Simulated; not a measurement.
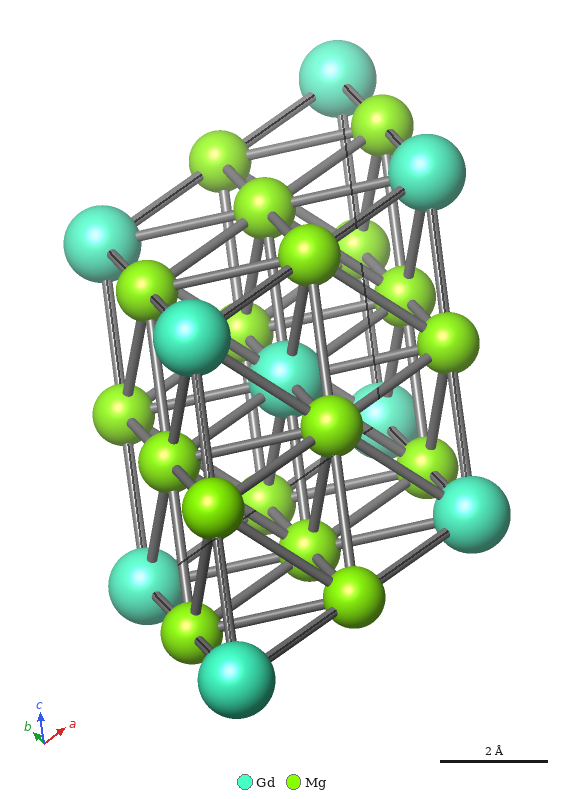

An orthographic ball-and-stick view of the structure, slightly off an axis. The wireframe shows the unit cell. Cell: a = 6.64 Å, b = 6.64 Å, c = 6.64 Å, α = 60.00°, β = 60.00°, γ = 60.00°.

The model was built from a structure type filled with these elements by a generator (whether the compound takes this form wasn't checked). The cell was then strained or its atoms displaced on purpose. It was run through an electronic-structure code as a DFT input.

State composition, symmetry and coordination.

Answer. Its composition is GdMg₃. Strictly the space group is I4mm (No. 107, within 0.01 Å). It is a distorted form of a primitive cubic structure, space group Pm-3m (No. 221) within 0.25 Å: Cu₃Au (L1₂) type. In the cell are 2 Gd, 6 Mg, which makes 2 formula units. Gd bonds to twelve Mg in a cuboctahedral arrangement at about 3.3 Å. Mg bonds to eight Mg and four Gd in a cuboctahedral arrangement (about 3.3 to 3.4 Å to Mg, 3.3 Å to Gd). The bonds build a three-dimensional framework.

The calculation: unnamed code, DFT PBE+U, scalar-relativistic, plane waves, PAW, with E_cut = 420 eV, k-points about 0.39 Å⁻¹ apart, Gaussian smearing of 0.05 eV, U_eff = 6.00 eV on Gd f, collinear spins.

Which atoms carry magnetic moments in this run, and how do they order?

Answer. The state reached is antiferromagnetic. Sizes: Gd 7.5 μB; net moment 0.0 μB in the run's cell of 8 atoms.

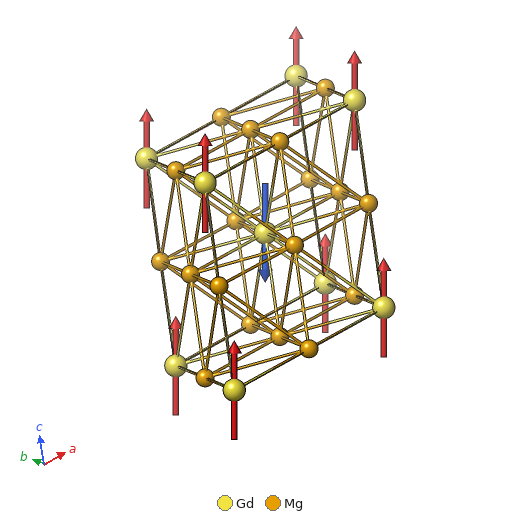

Site moments above 0.25 μB as arrows, small induced ones on non-metal atoms left out (red along the largest or up, blue against, purple across). The run's cell of 8 atoms is drawn in a reduced setting, so axes and origin can differ from the first picture.

What is the band gap, if any?

Answer. No gap: in this calculation bands cross the Fermi level.

Do the forces and the stress vanish for this geometry?

Answer. No. The largest force is 0.10 eV/Å, on Mg. The pressure is 0.0 GPa, close to zero.

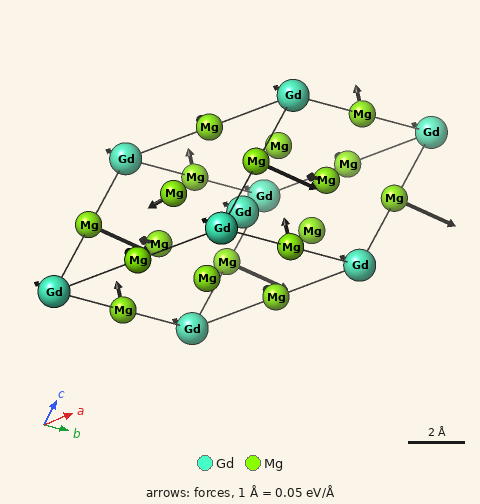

The forces as arrows. The run's cell of 8 atoms is drawn in a reduced setting, so axes and origin can differ from the first picture.

Time and hardware: the PBE+U single point behind this (8 atoms in its input) took 42 s (wall time) on 2 threads of Arm Neoverse V2, with a peak memory of 0.95 GiB. Launch command: `dft run input.yaml --threads 2 --pin off --max-ram 2662MiB --backend cpu --events-out ev --progress --plain --runs-dir out`. The host was shared with other jobs. The program was a development build.
